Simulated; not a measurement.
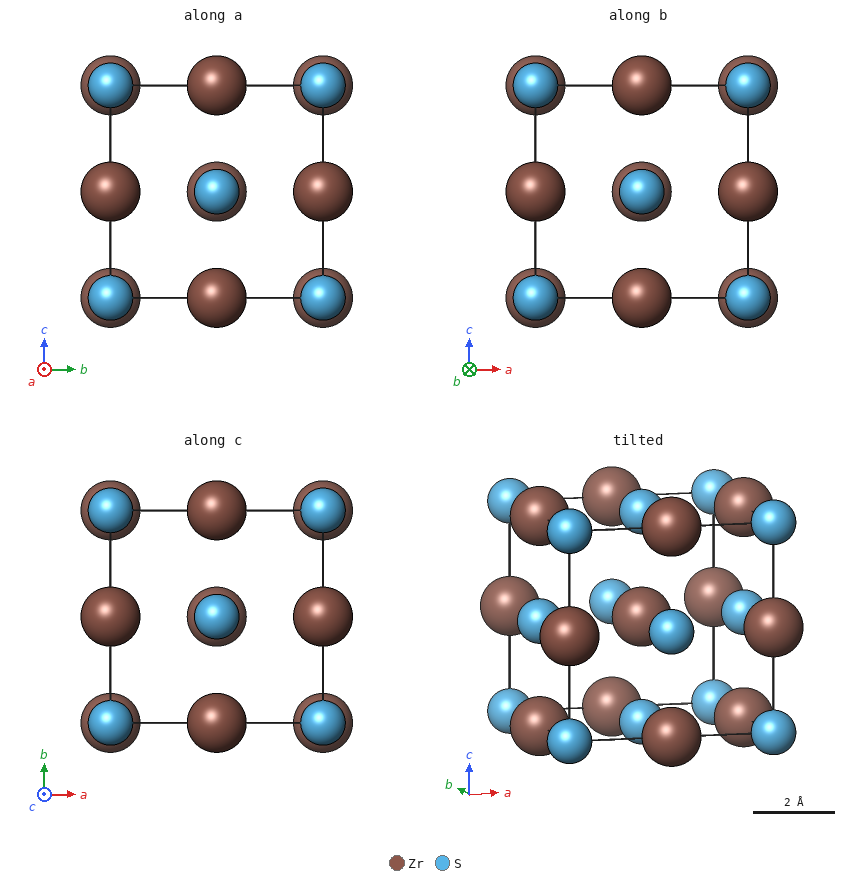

Spheres-only representation of a periodic structure, projected along the a axis, along the b axis, along the c axis and slightly off an axis. The edges of the conventional unit cell are marked.

Lattice parameters: a = 5.267 Å, b = 5.267 Å, c = 5.267 Å, α = 90.00°, β = 90.00°, γ = 90.00°.

> From the views, write a table of Wyckoff sites.

Space group Fm-3m (No. 225).
| atom | site | x | y | z |
| --- | --- | --- | --- | --- |
| Zr | 4b | 0.5000 | 0.0000 | 0.0000 |
| S | 4a | 0.0000 | 0.0000 | 0.0000 |

The cell started as a structure type known for this compound. Earlier steps of the study, as a rule a relaxation of our own, may have changed the cell and positions, so they can lie some per cent off the listed ones. The program was used for an electronic-structure calculation on it.

Time and hardware: the PBE single point behind this (2 atoms in its input) needed 1.5 s of wall time on 2 threads of Arm Neoverse V2, with a peak memory of 0.33 GiB. The host was shared, and the program was a development build.
